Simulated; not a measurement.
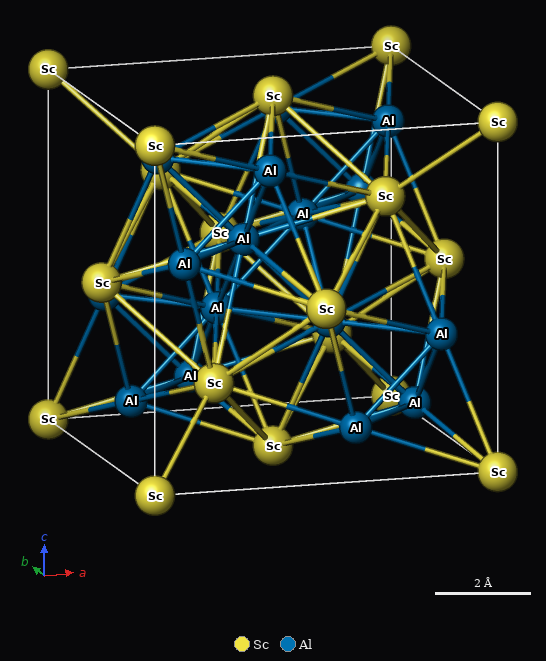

Normal modes of crystalline ScAl2 (a generated structure), at the zone centre. A ball-and-stick model of the conventional cell (4 times the calculation's cell), seen slightly off an axis. Lengths and directions refer to the drawn axes.

Computed with DFT PBE, scalar-relativistic, plane waves, PAW.

Input
```yaml
crystal:
  lattice:
    - [0.0, 3.7948299926, 3.7948299926]
    - [3.7948299926, 0.0, 3.7948299926]
    - [3.7948299926, 3.7948299926, 0.0]
  atoms:
    - { symbol: Sc, position: [0.0, 0.0, 0.0] }
    - { symbol: Sc, position: [0.25, 0.25, 0.25] }
    - { symbol: Al, position: [0.625, 0.625, 0.625] }
    - { symbol: Al, position: [0.125, 0.625, 0.625] }
    - { symbol: Al, position: [0.625, 0.625, 0.125] }
    - { symbol: Al, position: [0.625, 0.125, 0.625] }
basis:
  ecutwfc: 420
kpoints:
  mp_grid: { grid: [8, 8, 8] }
hamiltonian:
  xc: pbe
scf:
  occupations: { method: fermi_dirac, width: 0.15 }
output:
  eigenvalues: true
phonons:
  method: dfpt
  eigenvectors: true
  qmesh: [2, 2, 2]
  temperatures: { t_max: 1000, t_step: 100 }
  qpath:
    path:
      - [[0.0, 0.0, 0.0], [0.5, 0.0, 0.5], [0.625, 0.25, 0.625]]
      - [[0.375, 0.375, 0.75], [0.0, 0.0, 0.0], [0.5, 0.5, 0.5], [0.5, 0.25, 0.75], [0.5, 0.0, 0.5]]
    npoints: 8
```

Launched with:
```bash
dft run input.yaml --threads 1 --pin off --max-ram 2560MiB --backend cpu --events-out ev --progress --plain --runs-dir out
```

The frequencies depend somewhat on the k-mesh and the smearing.

**List the optical modes.**

The calculation's cell holds 6 atoms, so there are 15 optical modes, in 6 levels. The optical modes span T₂u + T₂g + 2T₁u + E_u + A₂u. No level is unstable.

```
level  symmetry  frequency (cm⁻¹)         activity
    1       T₂u               158           silent
    2       T₂g               190     Raman-active
    3       T₁u               198  infrared-active
    4       E_u               258           silent
    5       T₁u               342  infrared-active
    6       A₂u               458           silent
```

The crystal is a metal, so free carriers screen the infrared response.

The modes drawn as arrows (one member of each degenerate set):

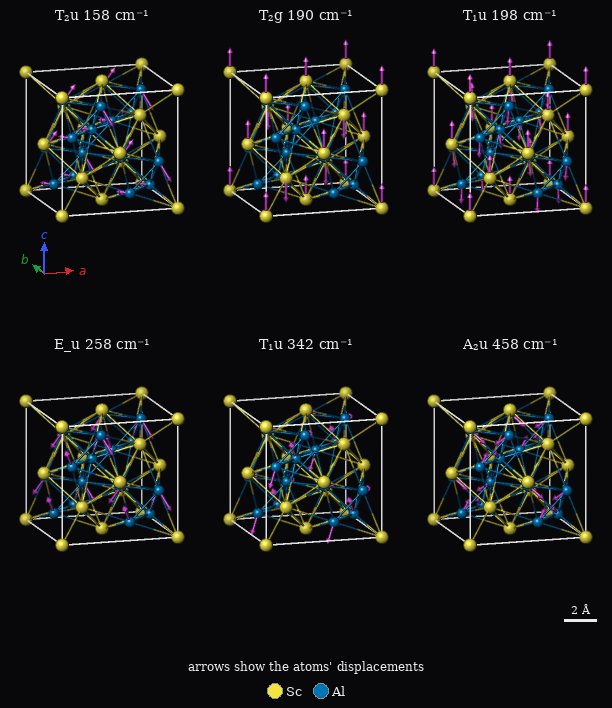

The PBE phonon run behind this took 3.7 min on one thread of Intel Xeon 6975P-C (Granite Rapids), with a peak memory of 1.5 GiB. The host was shared, and the program was a development build.
